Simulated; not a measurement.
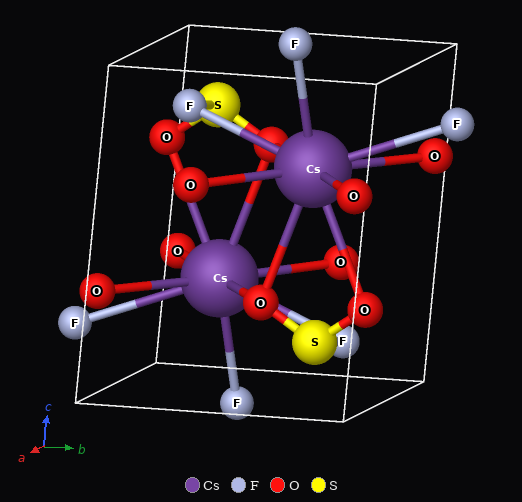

Structure drawing (ball-and-stick), viewed slightly off an axis. One conventional unit cell is framed, with atoms on its boundary repeated. A few atoms beyond the faces are included. Cell: a = 5.00 Å, b = 6.24 Å, c = 7.42 Å, α = 90.00°, β = 106.12°, γ = 90.00°.

The structure was taken from a generated cell, made by putting these elements into a known structure type (the compound may or may not exist in this form). It is drawn as it came out of a relaxation with the program, DFT, PAW plane waves, r2SCAN.

**State composition, symmetry and coordination.**

The solid is CsSO2F. Space group P2_1/m (No. 11), lattice primitive monoclinic. One cell contains 2 Cs, 2 S, 4 O, 2 F, 10 atoms in all. Numbers of contacts at bonding distance: Cs 9, S 3, O 4 and F 4.

The numbers come from DFT, PAW plane waves, r2SCAN, using 500 eV cutoff, k-points about 0.34 Å⁻¹ apart, Fermi-Dirac smearing of 0.1 eV, no spin polarisation.

**Metal or not?**

An insulator at this level, with a gap of 4.72 eV on the k-mesh.

**How are the electrons shared out in a Bader analysis?**

Cs +0.93 e; S +2.53 e; O -1.38 e; F -0.68 e.

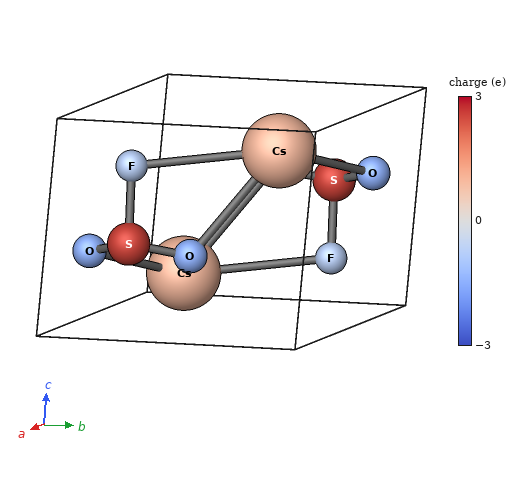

The atoms coloured by those charges. The run's cell of 10 atoms is drawn, so axes and origin can differ from the first picture.

**Is the structure relaxed at this level of theory?**

Yes. The largest force is 0.02 eV/Å. The pressure is 0.0 GPa, close to zero.

The run behind this (10 atoms in its input) took 5.2 min of wall time on 2 threads of Arm Neoverse V1, with a peak memory of 1.1 GiB. The command was `dft run input.yaml --threads 2 --pin off --max-ram 2560MiB --backend cpu --events-out ev --progress --plain --runs-dir out`. The host was shared, so the time is rough. The program was a development build.
